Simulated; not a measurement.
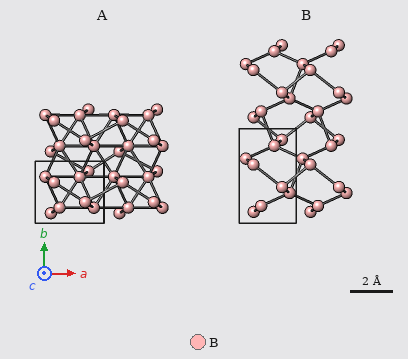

Two geometries of crystalline B (a generated structure, set up in Pnnm) (coarse preliminary run), drawn at one scale. One is the start of a relaxation, the other its converged end. The picture is a ball-and-stick view of the cell of the calculation, repeated 2 × 2 × 1 with one cell outlined, seen along the c axis.

Level of theory: DFT PBE, scalar-relativistic, plane waves, PAW. Set-up: plane-wave cutoff 420 eV; k-point mesh 6 × 4 × 2; occupations gaussian; smearing width 0.1 eV; no spin polarisation; cell and atoms relaxed; force threshold 0.04 eV/Å; at most 70 steps.

Which one is relaxed?

Answer. Structure A is the relaxed one. The largest moves relative to the cell, 0.24 Å, are those of B atoms. The volume changes by −12.1 %, with a 2.726 → 3.290 Å (+20.7 %), b 4.530 → 2.958 Å (−34.7 %), c 7.694 → 8.587 Å (+11.6 %). Near-neighbour distances that change, for instance: B–B 2.950 → 1.758 Å, B–B 2.496 → 1.912 Å, B–B 1.727 → 2.036 Å, B–B 1.673 → 1.927 Å. New near contacts form: B–B (2.95 → 1.76 Å). Among the angles between lasting bonds that change: B–B–B 93.0° → 62.1°, B–B–B 103.3° → 119.5°, B–B–B 129.4° → 117.4°. The space group stays Pnnm (No. 58). Over 17 accepted moves (21 points after the start) the energy falls by 640 meV per atom. The largest force component goes from 1.9 to 0.014 eV/Å. Pressure: 30.25 GPa at the start and 0.00 GPa at the end. The line search rejected the trial steps at points 9, 14 of the run, counted from 0. The SCF was repeated twice at an unchanged geometry on a basis and grid sized afresh for the cell, which shifted the energy by 12.8 meV per atom at most.

Limits of the set-up: the k-point mesh may be coarse for a cell with partly filled bands.

The PBE cell relaxation behind this (12 atoms in its input) needed 94 s of wall time on one thread of Arm Neoverse V1, with a peak memory of 0.36 GiB. The command was `dft run input.yaml --threads 1 --pin off --max-ram 2560MiB --backend cpu --events-out ev --progress --plain --runs-dir out`. The host was shared, and the program was a development build.
